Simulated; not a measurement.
MoW

```xyz
2
Lattice="3.1717 0.0000 0.0000 0.0000 3.1717 0.0000 0.0000 0.0000 3.1717" Properties=species:S:1:pos:R:3 pbc="T T T"
Mo    1.5859    1.5859    1.5859
W     0.0000    0.0000    0.0000
```

Space group Pm-3m; a structure generated by program, which may or may not match a known phase; computed without spin polarisation.

All numbers below come from an electronic-structure code, DFT PBE, scalar-relativistic, plane waves, PAW.

Question: What will maps of the valence pseudo-density and electron localisation function show?

Answer: Mo–W (2.75 Å): ρ is about 0.39 e/Å³ halfway; the ELF is about 0.35 at the midpoint.

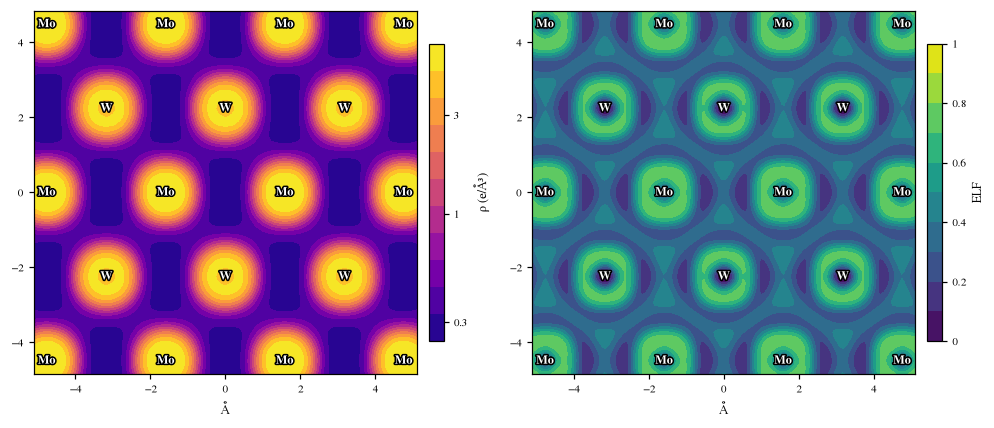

Computed valence pseudo-density and electron localisation function on the (110) plane of the conventional cell, in this order. 

The PBE cell relaxation behind this (2 atoms in its input) needed 15 s of wall time on one thread of Intel Xeon 6975P-C (Granite Rapids), with a peak memory of 0.44 GiB. The host was shared, and the program was a development build.
